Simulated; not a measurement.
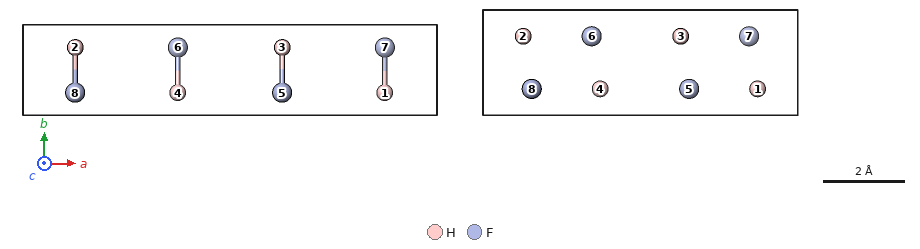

Two geometries of solid HF (built on the GeS-62 type type), drawn at one scale. One is the start of a relaxation, the other its converged end. Style: ball-and-stick. Shown: the cell of the calculation, along the c axis.

Theory: DFT, PBEsol, plane waves, PAW. Settings: plane-wave cutoff 420 eV; k-point mesh 4 × 8 × 6; occupations fermi dirac; smearing width 0.03 eV; no spin polarisation; cell and atoms relaxed; force threshold 0.01 eV/Å; at most 120 steps.

### Which one is relaxed?

The left one is the relaxed one. The energy falls by 1366 meV per atom in 37 accepted moves (53 points after the start). Largest force component: 2.3 eV/Å at the start, 0.0015 eV/Å at the end. Pressure: −22.10 GPa at the start and 0.01 GPa at the end. The line search rejected the trial steps at points 9, 21, 26, 31 of the run, counted from 0. The SCF was repeated 12 times at an unchanged geometry on a basis and grid sized afresh for the cell, which shifted the energy by 7.3 meV per atom at most. The largest moves relative to the cell, 0.97 Å, are those of F5, F6, F7 and F8. F8 goes roughly along −c. By element the largest moves are F 0.97 Å, H 0.55 Å. The drawn cell changes as follows: a 7.865 → 10.342 Å (+31.5 %), b 2.629 → 2.255 Å (−14.2 %), c 3.300 → 3.986 Å (+20.8 %); the volume changes by +36.2 %. Among the contacts that change: H1–F7 1.767 → 1.130 Å. New near contacts form, among them: H1–F7 (1.77 → 1.13 Å), H2–F8 (1.77 → 1.13 Å), H3–F5 (1.77 → 1.13 Å), H4–F6 (1.77 → 1.13 Å). The space group stays Pnma (No. 62).

Limits of the set-up: without a dispersion correction the spacing of layers or molecules that only dispersion holds together is unreliable.

The PBEsol relaxation behind this (8 atoms in its input) took 68 s on 4 threads of Arm Neoverse V1, with a peak memory of 0.42 GiB. Launch command: `dft run input.yaml --threads 4 --pin off --max-ram 4608MiB --backend cpu --events-out ev --progress --plain --runs-dir out`. The host was shared, and the program was a development build.
